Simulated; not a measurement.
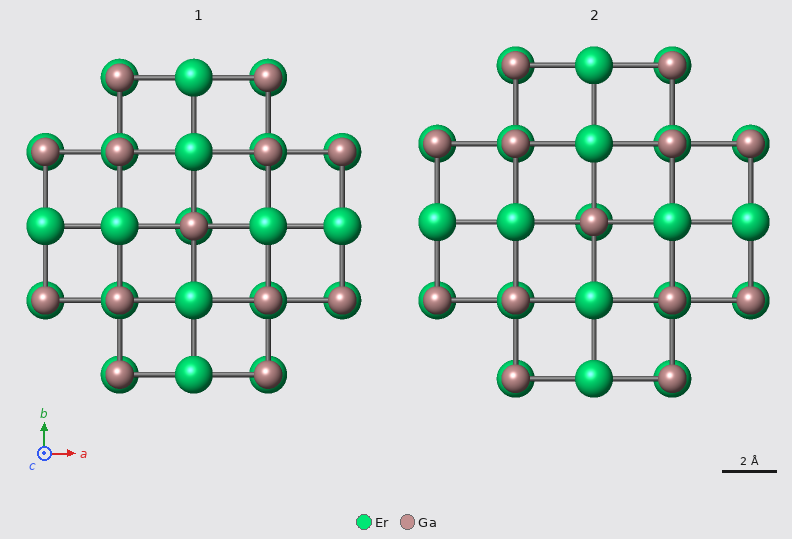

Two geometries of crystalline ErGa (a generated structure, set up in Fm-3m) (coarse preliminary run), drawn at one scale. One is the start of a relaxation, the other its converged end. Style: ball-and-stick. Shown: the conventional cell (4 times the calculation's cell), along the c axis. Lengths and directions refer to the drawn axes.

Method: DFT PBE, scalar-relativistic, plane waves, PAW; 4f electrons in the core of a trivalent norm-conserving potential. (plane-wave cutoff 770 eV; k-point mesh 6 × 6 × 6; occupations gaussian; smearing width 0.1 eV; no spin polarisation; cell and atoms relaxed; force threshold 0.04 eV/Å; at most 70 steps)

Which of the two is the end point?

Answer. Structure 2 is the relaxed one. The atoms keep their places relative to the cell (all moves are under 0.005 Å). Cell: a = b = c 5.553 → 5.861 Å (+5.6 %). Volume +17.6 %. Some distances before and after: Er–Ga 2.776 → 2.931 Å. The space group stays Fm-3m (No. 225). The energy falls by 146 meV per atom in 2 accepted moves (3 points after the start). All forces vanish by symmetry, so only the cell relaxes. The pressure goes from 13.67 to 0.38 GPa. At 1 point the geometry stayed and the basis and grid were re-selected for the new cell (energy shift of 0.8 meV per atom at most each time). Cost: 9 s on 1 thread of Arm Neoverse V1, with other jobs on the host, peak memory 0.34 GiB.
